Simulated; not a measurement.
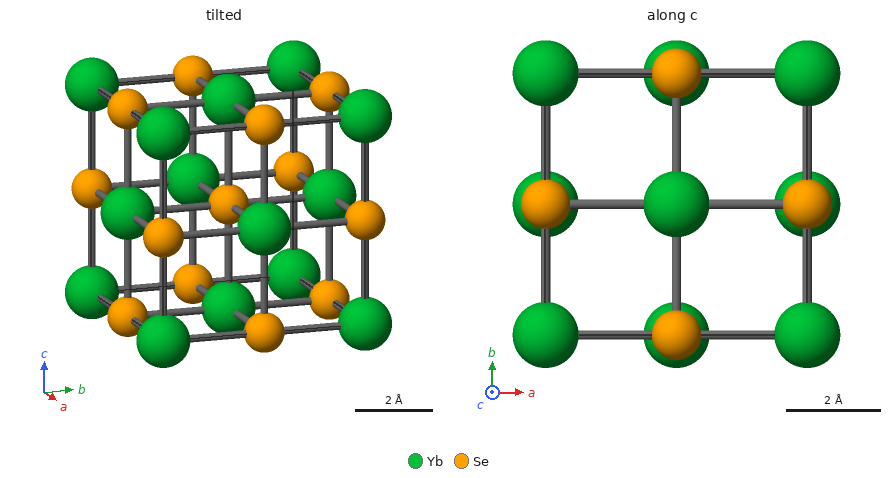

We look at a ball-and-stick model of the crystal slightly off an axis and along the c axis. The edges of the conventional unit cell are marked. Cell: a = 5.60 Å, b = 5.60 Å, c = 5.60 Å, α = 90.00°, β = 90.00°, γ = 90.00°.

About the cell: it is a generated cell, made by putting these elements into a known structure type (the compound may or may not exist in this form), and it is unrelaxed. The program was used for an electronic-structure calculation on it.

### What structure is drawn here?

Formula: YbSe. It belongs to space group Fm-3m (No. 225) and has a face-centred cubic lattice. The structure is of the kind named rock salt (NaCl type). The cell has 8 atoms, namely 4 Yb, 4 Se. Yb is linked to six Se in an octahedral arrangement at about 2.8 Å. Each Se is bonded to six Yb in an octahedral arrangement at about 2.8 Å. The bonds build a three-dimensional framework.

The calculation used DFT, PAW plane waves, r2SCAN, spin-orbit, with a basis cut at 500 eV, k-points about 0.28 Å⁻¹ apart, Fermi-Dirac smearing of 0.013 eV, no moments seeded, so the run stays non-magnetic, spinor wavefunctions.

### How large a gap does the method give, if there is one?

No gap: in this calculation bands cross the Fermi level.

### List the Bader charges.

Yb +1.48 e; Se -1.48 e.

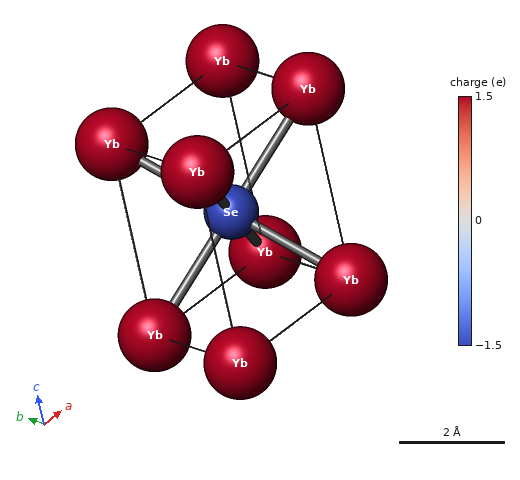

The atoms coloured by those charges. The run's cell of 2 atoms is drawn, so axes and origin can differ from the first picture.

### Is this an equilibrium geometry for the method given?

No. All forces vanish to within 0.01 eV/Å. The pressure is 7.6 GPa, so the cell would expand.

Run time: the run behind this (2 atoms in its input) took 16 s (wall time) on 2 threads (processor not recorded). The program was a development build.
